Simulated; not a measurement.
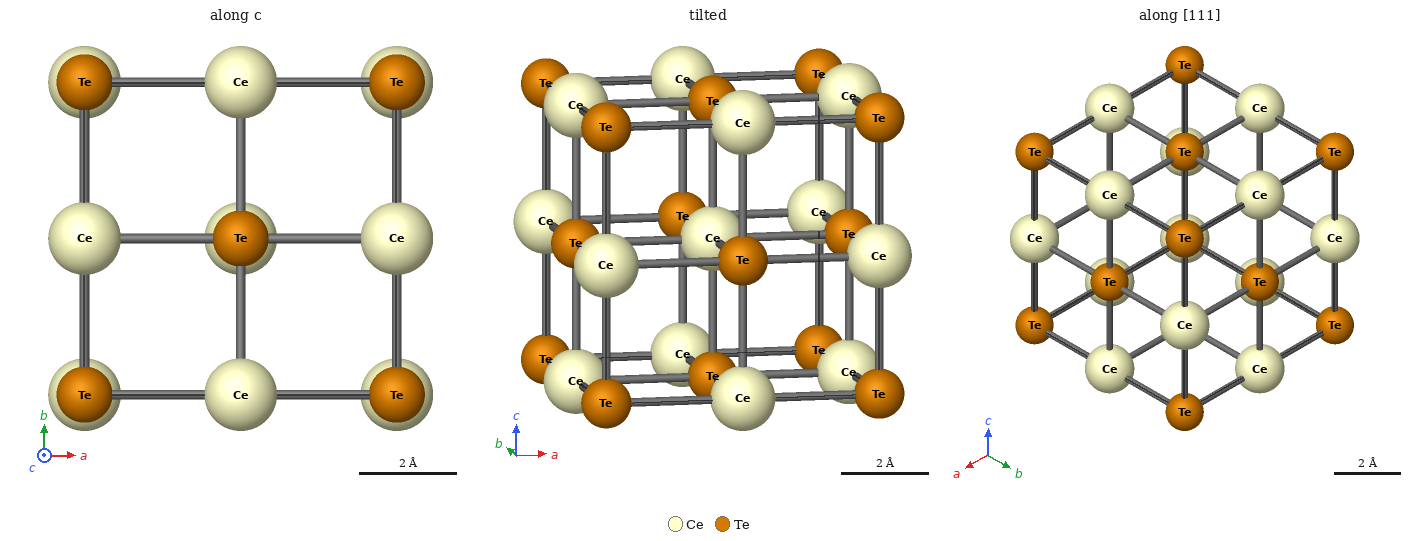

The image is a ball-and-stick drawing of a crystal, viewed along the c axis, slightly off an axis and along [111]. Thin lines show the conventional unit cell, with boundary atoms drawn in all their periodic places.

Size of the cell: a = 6.45 Å, b = 6.45 Å, c = 6.45 Å, α = 90.00°, β = 90.00°, γ = 90.00°.

Connected in the drawing: Ce–Te up to 4.06 Å (cut-off distances).

Question: What composition does the cell have?

Answer: CeTe. The cell holds 4 Ce, 4 Te, counting shared atoms by their share.

Question: State the lattice type.

Answer: Face-centred cubic.

Question: Give the space group.

Answer: Fm-3m (No. 225), with Ce on 4b and Te on 4a.

Question: Which known structure type is this?

Answer: Rock salt (NaCl type).

Question: What are the neighbours of Ce?

Answer: Six Te in an octahedral arrangement at about 3.2 Å.

Question: Describe the connectivity.

Answer: The bonds build a three-dimensional framework.

Origin of the cell: a structure type known for this compound. The cell was then set to another volume. It was set up as input for a calculation with the program.

Run time: the r2SCAN single point behind this (2 atoms in its input) was stopped at its time limit after 3.4 min of wall time on 2 threads of Intel Xeon Platinum 8259CL (Skylake/Cascade Lake), with a peak memory of 1.6 GiB. The host was shared, and the program was a development build.
